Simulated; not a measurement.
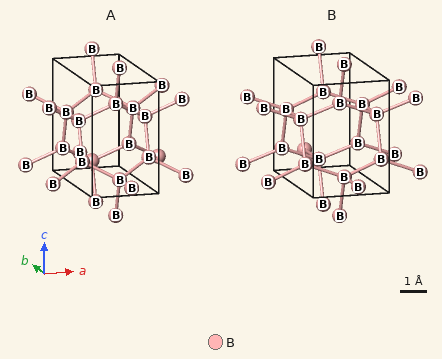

Two geometries of solid B (a generated structure, set up in Imm2) (coarse preliminary run), drawn at one scale. One is the start of a relaxation, the other its converged end. Style: ball-and-stick. Shown: the conventional cell (2 times the calculation's cell), slightly off an axis. Lengths and directions refer to the drawn axes.

These are results of an electronic-structure code, DFT PBE, scalar-relativistic, plane waves, PAW, not measurements. Set-up: plane-wave cutoff 420 eV; k-point mesh 8 × 8 × 8; occupations gaussian; smearing width 0.1 eV; no spin polarisation; cell and atoms relaxed; force threshold 0.04 eV/Å; at most 70 steps.

Question: Which one is relaxed?

Answer: Structure B is the relaxed one. The largest moves relative to the cell, 0.25 Å, are those of B atoms. The drawn cell changes as follows: a 2.713 → 3.104 Å (+14.4 %), b 5.262 → 5.267 Å (+0.1 %), c 4.472 → 4.503 Å (+0.7 %); the volume changes by +15.3 %. Some distances before and after: B–B 2.646 → 2.158 Å, B–B 1.613 → 1.871 Å, B–B 1.613 → 1.784 Å, B–B 1.613 → 1.662 Å. Among the angles between lasting bonds that change: B–B–B 114.5° → 138.0°, B–B–B 108.7° → 94.9°, B–B–B 120.9° → 110.8°. The space group stays Imm2 (No. 44). After 10 accepted moves (13 points after the start) the energy has fallen by 0.924 eV per cell of the calculation. The largest force component goes from 0.18 to 0.0067 eV/Å. The pressure goes from 36.20 to −0.13 GPa. The line search rejected the trial step at point 6 of the run, counted from 0. The SCF was repeated twice at an unchanged geometry on a basis and grid sized afresh for the cell, which shifted the energy by 24.5 meV per cell of the calculation at most.

Timing: the PBE cell relaxation behind this (4 atoms in its input) took 1.7 min of wall time on one thread of Arm Neoverse N1, with a peak memory of 0.33 GiB. The command was `dft run input.yaml --threads 1 --pin off --max-ram 2560MiB --backend cpu --events-out ev --progress --plain --runs-dir out`. The host was shared, and the program was a development build.
